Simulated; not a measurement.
# Run report: TlBr, single-point calculation

- system: TlBr (Pm-3m, 2 atoms in the cell)
- method: DFT, PBE, plane waves, norm-conserving potentials, spin-orbit coupling

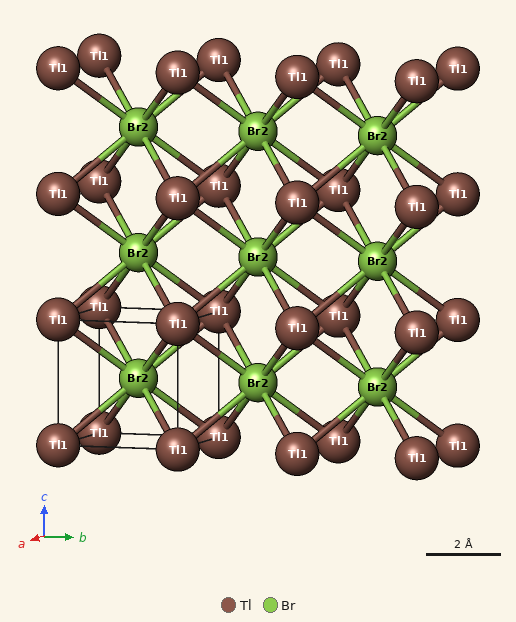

The input geometry (ball-and-stick view of the cell of the calculation, repeated 1 × 3 × 3, seen slightly off an axis; atoms are numbered from 1 in the order of the input).

### The input
```yaml
crystal:
  lattice:
    - [3.4174480004, 0.0, 0.0]
    - [0.0, 3.4174480004, 0.0]
    - [0.0, 0.0, 3.4174480004]
  atoms:
    - { symbol: Tl, position: [0.0, 0.0, 0.0] }
    - { symbol: Br, position: [0.5, 0.5, 0.5] }
kpoints:
  mp_grid: { grid: [12, 12, 12] }
scf:
  occupations: { method: fermi_dirac, width: 0.08 }
  max_iter: 50
hamiltonian:
  xc: pbe
  pseudopotentials: { kind: nc }
output:
  forces: true
  stress: true
  eigenvalues: true
magnetization:
  spin_polarized: true
  spin_orbit: true
```

Run as:
```bash
dft run input.yaml --threads 1 --pin off --max-ram 2048MiB --backend cpu --events-out ev --progress --plain --runs-dir out
```

### What the program printed
```
Error: 2 input errors — fix all and re-run
  1. inconsistent input (magnetization.spin_orbit, magnetization.noncollinear): true requires noncollinear: true — spin–orbit coupling acts on 2-spinor wavefunctions; set both flags
  2. inconsistent input (magnetization.spin_orbit, hamiltonian.pseudopotentials.kind): true requires a fully-relativistic hamiltonian.pseudopotentials.kind (nc_fr or paw_fr), or kind: all_electron without datasets and paw, which then solves Dirac's equation on LAPW. paw_fr resolves this project's PAW files (source: dft) by j as it reads them
```

### Outcome

```csv
quantity,value
outcome,refused by the program
space group (tolerance 0.01 Å),Pm-3m (221)
hardware,"1 thread of Arm Neoverse V1, 24 GiB of memory available, shared host"
```

The input was spoiled on purpose: spin-orbit coupling on scalar files (`magnetization` and `hamiltonian.pseudopotentials`). The program refused the input: “2 input errors — fix all and re-run 1. inconsistent input (magnetization.spin_orbit, magnetization.noncollinear): true requires noncollinear: true — spin–orbit coupling acts on 2-spinor wavefunctions; set both flags 2 …”

Timing: the run behind this (2 atoms in its input) lasted 0.03 s of wall time on one thread of Arm Neoverse V1. The machine was shared, and the program was a development build.
